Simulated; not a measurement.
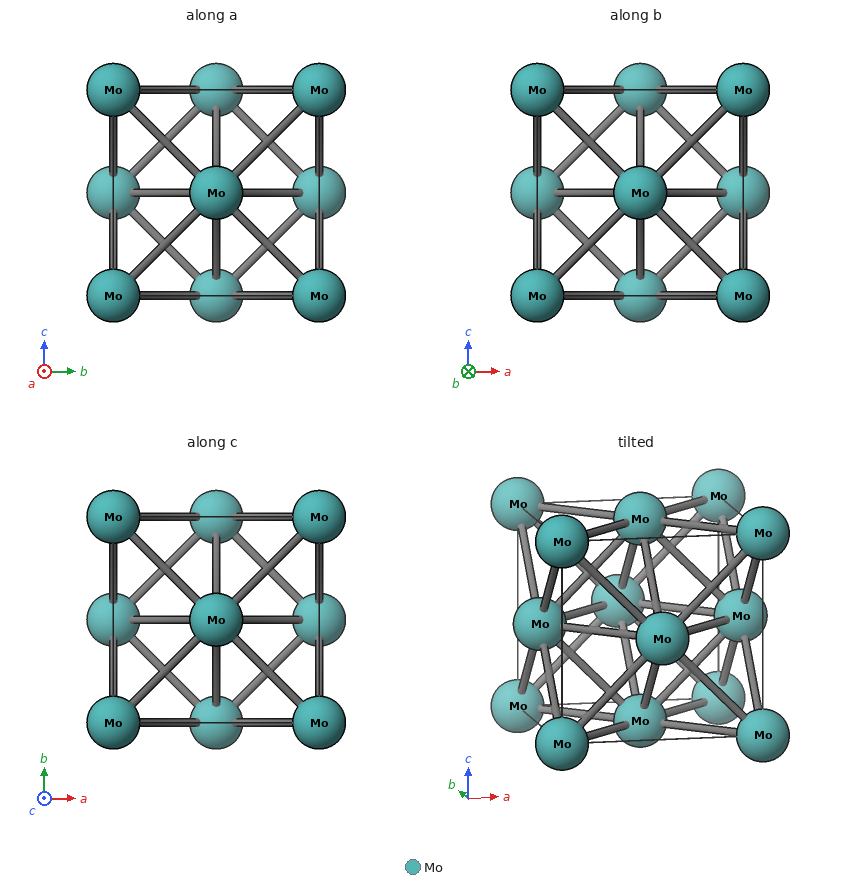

The crystal in a ball-and-stick representation, seen along the a axis, along the b axis, along the c axis and slightly off an axis. The lines enclose the conventional unit cell; boundary atoms appear with their images.

Lattice parameters: a = 4.003 Å, b = 4.003 Å, c = 4.003 Å, α = 90.00°, β = 90.00°, γ = 90.00°.

Question: Give the atomic positions as a table of Wyckoff sites.

Answer: Space group Fm-3m (No. 225).
```tsv
atom	site	x	y	z
Mo	4a	0.0000	0.0000	0.0000
```

Starting structure: a structure type filled with this element by a generator (whether the element takes this form wasn't checked). Earlier steps of the study may have refined or changed the cell and positions. The program was used for an electronic-structure calculation on it.

Cost: the PBE single point with spin-orbit coupling behind this took 19 s on 4 threads (processor not recorded). The program was a development build.
